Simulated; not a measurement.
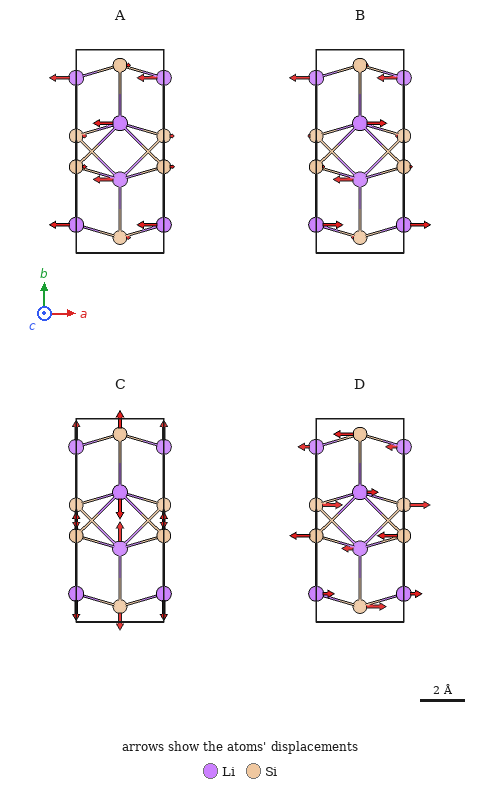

Four optical modes of a crystal of LiSi (a generated structure) at the zone centre, in no order. The red arrows give the relative displacements of the atoms. Style: ball-and-stick. Shown: the conventional cell (2 times the calculation's cell), along the c axis. Lengths and directions refer to the drawn axes.

Level of theory: DFT PBE, scalar-relativistic, plane waves, PAW. Settings: plane-wave cutoff 420 eV; k-point mesh 12 × 12 × 12; occupations fermi dirac; smearing width 0.15 eV; no spin polarisation.

The frequencies depend somewhat on the k-mesh and the smearing.

**Rank the modes by frequency, softest first.**

D (181 cm⁻¹), B (275 cm⁻¹), A (316 cm⁻¹), C (430 cm⁻¹). D, B₁g: All motion is along a; atoms of one kind move against one another, with no net shift of any sublattice; the kinetic energy is shared as Si 92 %, Li 8 %. B, B₁g: All motion is along a; atoms of one kind move against one another, with no net shift of any sublattice; the kinetic energy is shared as Li 92 %, Si 8 %. A, B₃u: The Li sublattice moves against the Si sublattice, along a; the kinetic energy is shared as Li 80 %, Si 20 %. C, A_g: All motion is along b; atoms of one kind move against one another, with no net shift of any sublattice; the kinetic energy is shared as Si 76 %, Li 24 %. The crystal is metallic in this run.

Time and hardware: the PBE phonon run behind this took 14 min (wall time) on one thread of Arm Neoverse V2, with a peak memory of 1.2 GiB. Command: `dft run input.yaml --threads 1 --pin off --max-ram 2560MiB --backend cpu --events-out ev --progress --plain --runs-dir out`. The host was shared, so the time is rough. The program was a development build.
